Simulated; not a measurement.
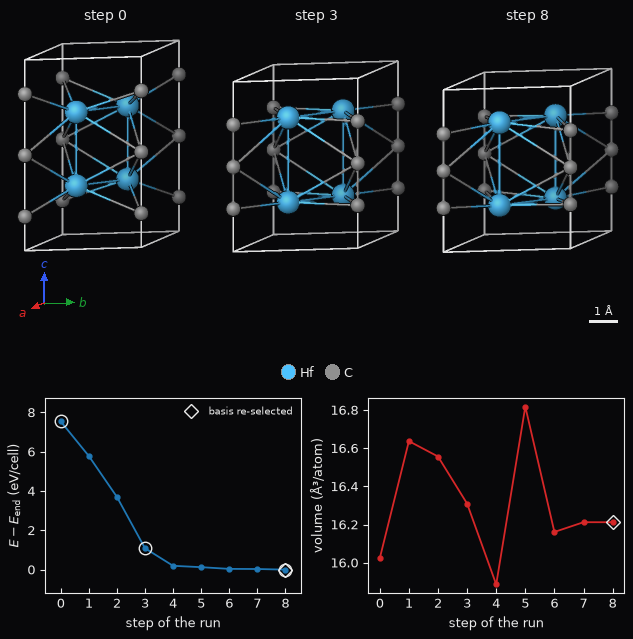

Frames of a relaxation of crystalline Hf₄C₃ (a generated structure, set up in P6/mmm) (coarse preliminary run), marked on the history of the run. Style: ball-and-stick. Shown: the cell of the calculation, slightly off an axis.

These are results of DFT PBE, scalar-relativistic, plane waves, PAW, not measurements. Set-up: plane-wave cutoff 420 eV; k-point mesh 6 × 6 × 4; occupations gaussian; smearing width 0.1 eV; no spin polarisation; cell and atoms relaxed; force threshold 0.04 eV/Å; at most 70 steps.

Describe the path.

The largest moves relative to the cell, 0.55 Å, are those of C atoms. Largest moves by element: C 0.55 Å, Hf 0.37 Å. The volume changes by +1.2 %, with a = b 4.306 → 4.696 Å (+9.1 %), c 6.986 → 5.943 Å (−14.9 %). Near-neighbour distances that change, for instance: Hf–Hf 4.285 → 2.909 Å, C–C 2.243 → 1.358 Å, Hf–Hf 2.701 → 3.034 Å, C–Hf 2.829 → 3.107 Å. New near contacts form: C–C (2.24 → 1.36 Å), Hf–Hf (4.28 → 2.91 Å). Among the angles between lasting bonds that change: Hf–C–Hf 140.5° → 173.3°, Hf–C–Hf 109.2° → 119.7°, Hf–C–Hf 56.1° → 59.9°. The space group stays P6/mmm (No. 191). After 7 accepted moves (8 points after the start) the energy has fallen by 7.538 eV per cell of the calculation. The largest force component goes from 2.2 to 0.0046 eV/Å. The pressure goes from 7.34 to 0.22 GPa. At 1 point the geometry stayed and the basis and grid were re-selected for the new cell (energy shift of 31.3 meV per cell of the calculation at most each time). Cost: 2.1 min on 1 thread of Arm Neoverse V1, with other jobs on the host, peak memory 0.46 GiB. Energy changes below include the shifts from bases selected anew. From step 0 to 3: C atoms move most (0.46 Å), volume +1.8 %, energy −6.450 eV per cell of the calculation. From step 3 to 8: C atoms move most (0.12 Å), volume −0.6 %, energy −1.087 eV per cell of the calculation.
